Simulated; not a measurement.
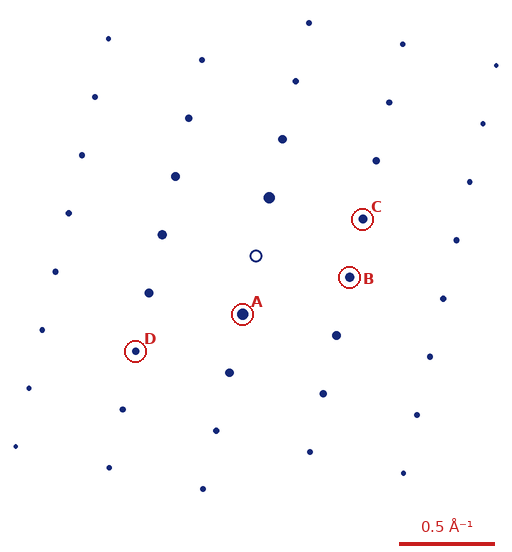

The pattern is a kinematic simulation for 200 kV electrons (no multiple scattering; isotropic B = 0.5 Å²). The zone axis points towards the electron source and the pattern is seen from the source side.

Eu, space group P6_3/mmc (No. 194), a = 3.95 Å, c = 12.70 Å (hexagonal axes). Structure: coordinates from a relaxation at fixed volume with the program, DFT r2SCAN, scalar-relativistic, plane waves, PAW; the starting structure was generated, so it need not be a known form of this composition.

Spot A is indexed 0 0 -4 and spot B -1 2 0.

Give hkl for C, D.

C = −A + B = -1 2 4 (d = 1.677 Å). D = 2A − B = 1 -2 -8 (d = 1.237 Å).

Find the zone axis.

The cross product of A and B is parallel to [210]; every spot obeys hu + kv + lw = 0.

The r2SCAN fixed-volume relaxation behind this (4 atoms in its input) took 3.7 min (wall time) on 4 threads (processor not recorded). The program was a development build.
